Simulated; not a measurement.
## Geometry relaxation, with input and output: PdTe$_{2}$ (part 2 of 2)

Continued. System: PdTe$_{2}$ (P-3m1, 3 atoms in the cell). Method: DFT, PBE, all-electron LAPW, non-relativistic, no spin polarisation; 10×10×7 k-mesh, Fermi–Dirac smearing of 0.05 eV. It belongs to a series of runs on one base structure; here: no relativity, cell and atoms relaxed.

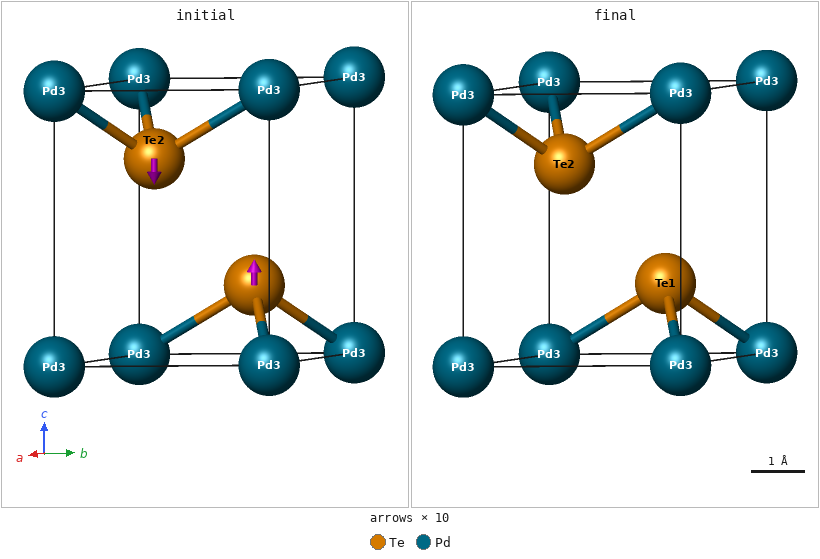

Figure 1. Before (left) and after (right) the relaxation, at one scale (ball-and-stick view of the cell of the calculation, seen at an oblique angle). The pink arrows give the displacements (without the part carried along by the change of the cell), magnified 10 times. The energy falls by 26.1 meV per cell of the calculation in 4 geometry steps. Largest force component: 0.35 eV/Å at the start, 0.00061 eV/Å at the end. Pressure: 2.24 GPa at the start and 0.00 GPa at the end. The largest moves relative to the cell, 0.049 Å, are those of Te1 and Te2. Pd stays in place. Cell: a = b 4.098 → 4.142 Å (+1.1 %), c 5.230 → 5.164 Å (−1.3 %). Volume +0.9 %. Among the contacts that change: Te1–Pd3 2.735 → 2.773 Å. The space group stays P-3m1 (No. 164). A last SCF at the same geometry on a re-selected plane-wave basis shifts the energy by next to nothing (0.0 meV per cell of the calculation). (Atoms are counted from 1 in the order of the input.)

```
basis re-selected at this cell: Δ(F+E_penalty+E_count) = -3.842e-6 eV, ΔP = +0.000 GPa vs the last step (what re-selecting the basis moved, after the strain that the cell walked since its last selection, with what the two solves' SCF thresholds leave and, on support functions, any second-order correction that the steps lacked; it is no measure of the basis error at this ecutwfc). The dense FFT grid was sized anew with the basis: this SCF ran on 24×24×30 points, the steps before it on 24×24×32, so part of this shift can come from that change (see relax.cell in the input reference). This SCF's stress stands 4.93e-3 GPa from its target on what of the cell is left free (relax.cell.stress_tol is 5.00e-2 GPa) and its largest allowed force component is 6.09e-4 eV/Å (relax.f_tol is 5.00e-3 eV/Å): within both
SCF converged after 2 iterations
Free energy (F): -494368.327353 eV
Harris-Foulkes:  -494368.327353 eV  (|F-HF|=3.15e-8)
Internal energy: -494368.310985 eV  (E = F + TS)
E sigma→0 (E₀):  -494368.319169 eV
Entropy (-TS):   -0.016368 eV (-5.456 meV/atom)
Fermi energy:    14.268745 eV
--- Per-component energies (eV) ---
  E_band       = -5420.193145
  E_kinetic    = 494172.343438
  E_xc         = -13133.333786
  E_electrostatic = -975407.320637  (all electrons and nuclei)
  E_smearing   = -0.016368  (= −TS)
  E_closure    = 0.000000  (closes the sum)
  E_atoms      = -494358.235647  (free atoms, spherical and without spin; not in F)
  Σ components = -494368.327353   (vs F -494368.327353, Δ=0.00e0)
  Basis errors (estimates in eV, not in F): energy 2.2e-4 per atom: plane waves 1.9e-4 (1.1e-4 summed), levels above the bands 2.1e-71, relativity 0.0e0, radial functions 3.3e-5, core shells 2.0e-7; eigenvalues (radial functions only) 3.9e-7; not estimated: angular momenta, meshes, grids; target (lapw.basis_error) 5.0e-4; muffin-tin radii Pd 1.332 Å, Te 1.329 Å
--- Forces (eV/Å), atoms counted from 1 ---
  atom   1  Te     0.00000000    -0.00000000     0.00060909
  atom   2  Te     0.00000000     0.00000000    -0.00060909
  atom   3  Pd     0.00000000    -0.00000000     0.00000000
  max |Σ_I F_I| component: 2.63e-31 eV/Å
--- Stress (GPa, compression-positive) ---
        0.004137       0.000000      -0.000000
        0.000000       0.004137       0.000000
       -0.000000       0.000000      -0.004926
  P = ⅓ Tr σ = 0.0011 GPa (0.011 kbar)
--- Band table (eV; the first three rows and the last of 80) ---
  k-point 0: bands = ["-315.3245", "-315.3245", "-315.2805", "-315.2805", "-315.2725", "-133.3306", "-133.3305", "-93.0462", "-93.0459", "-93.0091", "-93.0091", "-93.0090", "-93.0090", "-63.8603", "-34.4419", "-34.4419", "-34.3736", "-24.9751", "-24.9726", "-24.9726", "-24.9695", "-24.9528", "-24.9528", "-24.9331", "-24.9331", "-24.9315", "-24.9315", "2.0344", "5.5853", "8.6255", "9.5649", "9.5649", "11.0551", "11.0551", "12.0474", "14.2484", "14.2484", "14.6255", "14.6255", "16.0773", "17.5095", "20.1065", "20.6072", "20.6072", "23.5197", "23.5197"]
  k-point 1: bands = ["-315.3245", "-315.3245", "-315.2805", "-315.2805", "-315.2725", "-133.3306", "-133.3305", "-93.0462", "-93.0459", "-93.0091", "-93.0091", "-93.0090", "-93.0090", "-63.8603", "-34.4419", "-34.4419", "-34.3736", "-24.9751", "-24.9719", "-24.9719", "-24.9695", "-24.9537", "-24.9537", "-24.9328", "-24.9328", "-24.9315", "-24.9315", "2.1362", "5.1871", "9.0744", "9.5867", "9.5867", "11.0483", "11.0483", "12.0838", "13.9069", "13.9069", "15.0203", "15.0203", "15.7193", "17.6674", "20.3021", "20.3978", "20.3978", "22.8588", "22.8588"]
  k-point 2: bands = ["-315.3245", "-315.3245", "-315.2805", "-315.2805", "-315.2725", "-133.3306", "-133.3305", "-93.0462", "-93.0459", "-93.0091", "-93.0091", "-93.0090", "-93.0090", "-63.8603", "-34.4419", "-34.4419", "-34.3736", "-24.9750", "-24.9701", "-24.9701", "-24.9695", "-24.9561", "-24.9561", "-24.9323", "-24.9323", "-24.9314", "-24.9314", "2.4380", "4.4033", "9.6372", "9.6372", "9.9426", "11.0348", "11.0348", "12.2223", "13.5300", "13.5300", "14.8692", "15.5380", "15.5380", "18.2106", "20.0115", "20.0115", "20.6045", "21.8936", "21.8936"]
  k-point 79: bands = ["-315.3245", "-315.3245", "-315.2805", "-315.2805", "-315.2725", "-133.3305", "-133.3305", "-93.0461", "-93.0460", "-93.0091", "-93.0091", "-93.0091", "-93.0090", "-63.8602", "-34.4435", "-34.4432", "-34.3735", "-24.9740", "-24.9730", "-24.9694", "-24.9610", "-24.9592", "-24.9560", "-24.9334", "-24.9323", "-24.9316", "-24.9296", "4.1811", "4.3628", "8.9949", "9.0217", "10.2079", "10.7208", "10.8303", "11.2102", "11.2740", "11.7470", "11.9095", "16.3382", "16.6332", "20.8878", "21.2128", "21.4821", "22.1701", "22.5981", "22.7406"]
--- Relaxed structure (5 steps of the walk, 5 accepted, 1 SCFs on fresh bases) ---
  F+E_penalty+E_count = -494368.32735308 eV   max|allowed force component| = 6.091e-4 eV/Å   (the final SCF, on the basis selected at the relaxed cell)
  cell:  # Å, volume = 76.7391 Å³
    - [4.142372401014479, -2.9178263426552765e-11, -9.63389558796783e-19]
    - [-2.0711862004819706, 3.587399731228669, 4.816947793983934e-19]
    - [-1.2294179489445583e-18, 8.659669549046226e-30, 5.164021552127907]
  atoms:
    - { symbol: Te, position: [0.3333333333333333, 0.6666666666666666, 0.27177088065229976] }
    - { symbol: Te, position: [0.6666666666666666, 0.33333333333333326, 0.7282291193477001] }
    - { symbol: Pd, position: [-1.0576748971542431e-35, -6.029336104377652e-36, 1.7690231622379607e-18] }
```

Trajectory as extended XYZ (Å, eV, eV/Å), 6 frames, from step=1 to step=6
```
3
Lattice="4.0982 0.0000 0.0000 -2.0491 3.5492 0.0000 0.0000 0.0000 5.2299" Properties=species:S:1:pos:R:3:forces:R:3 step=1 energy=-494368.30130 pressure_GPa=2.24
Te    0.0000    2.3661    1.3713    0.0000   0.0000   0.3497
Te    2.0491    1.1831    3.8586    0.0000   0.0000  -0.3497
Pd    0.0000    0.0000    0.0000    0.0000   0.0000   0.0000
3
Lattice="4.1531 0.0000 0.0000 -2.0765 3.5967 0.0000 0.0000 0.0000 5.1991" Properties=species:S:1:pos:R:3:forces:R:3 step=2 energy=-494368.30166 pressure_GPa=-1.80
Te    0.0000    2.3978    1.4685    0.0000   0.0000  -0.3650
Te    2.0765    1.1989    3.7306    0.0000   0.0000   0.3650
Pd    0.0000    0.0000    0.0000    0.0000   0.0000   0.0000
3
Lattice="4.1468 0.0000 0.0000 -2.0734 3.5912 0.0000 0.0000 0.0000 5.1869" Properties=species:S:1:pos:R:3:forces:R:3 step=3 energy=-494368.32676 pressure_GPa=-0.36
Te    0.0000    2.3942    1.4052    0.0000   0.0000  -0.0082
Te    2.0734    1.1971    3.7816    0.0000   0.0000   0.0082
Pd    0.0000    0.0000    0.0000    0.0000   0.0000   0.0000
3
Lattice="4.1396 0.0000 0.0000 -2.0698 3.5850 0.0000 0.0000 0.0000 5.1612" Properties=species:S:1:pos:R:3:forces:R:3 step=4 energy=-494368.32729 pressure_GPa=0.13
Te    0.0000    2.3900    1.4033    0.0000   0.0000   0.0068
Te    2.0698    1.1950    3.7579    0.0000   0.0000  -0.0068
Pd    0.0000    0.0000    0.0000    0.0000   0.0000   0.0000
3
Lattice="4.1424 0.0000 0.0000 -2.0712 3.5874 0.0000 0.0000 0.0000 5.1640" Properties=species:S:1:pos:R:3:forces:R:3 step=5 energy=-494368.32735 pressure_GPa=0.00
Te    0.0000    2.3916    1.4034    0.0000   0.0000   0.0006
Te    2.0712    1.1958    3.7606    0.0000   0.0000  -0.0006
Pd    0.0000    0.0000    0.0000    0.0000   0.0000   0.0000
3
Lattice="4.1424 0.0000 0.0000 -2.0712 3.5874 0.0000 0.0000 0.0000 5.1640" Properties=species:S:1:pos:R:3:forces:R:3 step=6 energy=-494368.32735 pressure_GPa=0.00
Te    0.0000    2.3916    1.4034    0.0000   0.0000   0.0006
Te    2.0712    1.1958    3.7606    0.0000   0.0000  -0.0006
Pd    0.0000    0.0000    0.0000    0.0000   0.0000   0.0000
```

The run was set up as follows.

Input file
```yaml
crystal:
  lattice:
    - [4.0982443639, 0.0, 0.0]
    - [-2.0491221819, 3.54918373, 0.0]
    - [0.0, 0.0, 5.2299250434]
  atoms:
    - { symbol: Te, position: [0.3333333333, 0.6666666667, 0.2622021192] }
    - { symbol: Te, position: [0.6666666667, 0.3333333333, 0.7377978808] }
    - { symbol: Pd, position: [0.0, 0.0, 0.0] }
kpoints:
  mp_grid: { grid: [10, 10, 7] }
scf:
  occupations: { method: fermi_dirac, width: 0.05 }
hamiltonian:
  xc: pbe
  pseudopotentials:
    kind: all_electron
    lapw: { basis_error: 0.0005 }
    relativity: none
output:
  forces: true
  stress: true
  eigenvalues: true
relax:
  f_tol: 0.005
  max_steps: 20
  cell: {}
```

Command:
```bash
dft run input.yaml --threads 1 --pin off --max-ram 3072MiB --backend cpu --events-out ev --progress --plain --runs-dir out
```

Key numbers

| quantity | value |
| --- | --- |
| outcome | converged |
| space group (tolerance 0.01 Å) | P-3m1 (164) |
| electrons in bands (core shells apart) | 76 |
| free energy | −494368.3274 eV |
| Fermi energy | 14.269 eV |
| pressure | 0.00 GPa |
| final volume | 76.74 Å³ |
| largest force (length of the vector) at the end | 0.001 eV/Å |
| final cell | a = 4.142 Å, b = 4.142 Å, c = 5.164 Å, α = 90.00°, β = 90.00°, γ = 120.00° |
| hardware | 1 thread of Intel Xeon (Sapphire Rapids), 16 GiB of memory available, shared host |
| wall time | 3.1 min |
| peak memory | 0.9 GiB |
